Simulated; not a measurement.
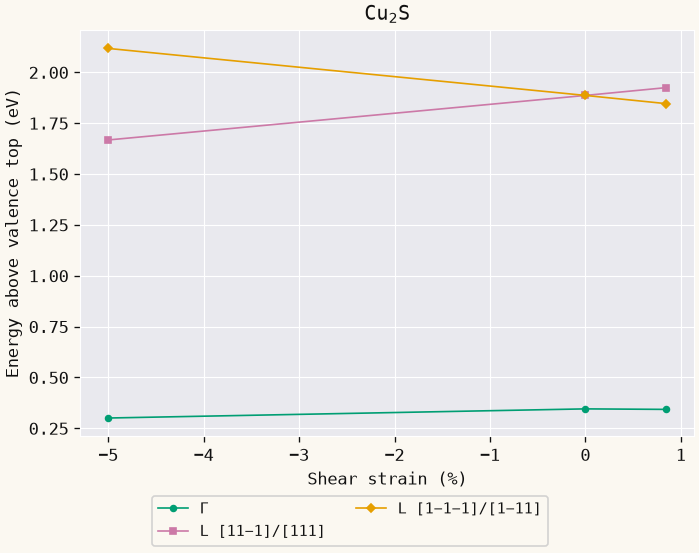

Lowest conduction level at each named k point, counted from the valence-band top at Γ.

System: antifluorite-type Cu₂S, space group Fm-3m, 3 atoms in the primitive cell, relaxed with r2SCAN; unstrained, cubic a = 5.529 Å. The cell is sheared in the xy plane (engineering strain), and the atoms are relaxed again with r2SCAN. Points keep the names of the unstrained cell; those that the strain makes unlike carry their directions on the cubic axes x, y, z. Method: HSE06, built-in PAW set, no spin polarisation, no spin-orbit coupling, 6×6×6 k mesh, 420 eV cutoff.

Q: How does the strain split the L points of the conduction band?

A: Unstrained, the L points are equivalent. At −5 % the lowest conduction level is 1.67 eV at L [11−1]/[111] and 2.12 eV at L [1−1−1]/[1−11] above the valence top, a splitting of 0.45 eV, or 90 meV for each 1 % of strain on average.

Q: Which of these conduction levels is lowest, and does that change?

A: The lowest is the one at Γ, over the whole range, so among these points the gap stays direct.

The values:
| strain | Γ (eV) | L [11−1]/[111] (eV) | L [1−1−1]/[1−11] (eV) |
| --- | --- | --- | --- |
| −5 % | 0.30 | 1.67 | 2.12 |
| 0 % | 0.35 | 1.89 | 1.89 |
| +0.85 % | 0.34 | 1.93 | 1.85 |

The strain splits the threefold valence top at Γ, and levels count from its highest part. The k mesh is thin for exact exchange. The PAW data sets were made with another functional. The cell was built by a generator and needn't be a form met in nature.

Timing: 3 timed runs behind this (HSE06 single point; inputs of 3 atoms) needed 94 s to 3 min of wall time each, on 2 to 4 threads (processor not recorded). The program was a development build.
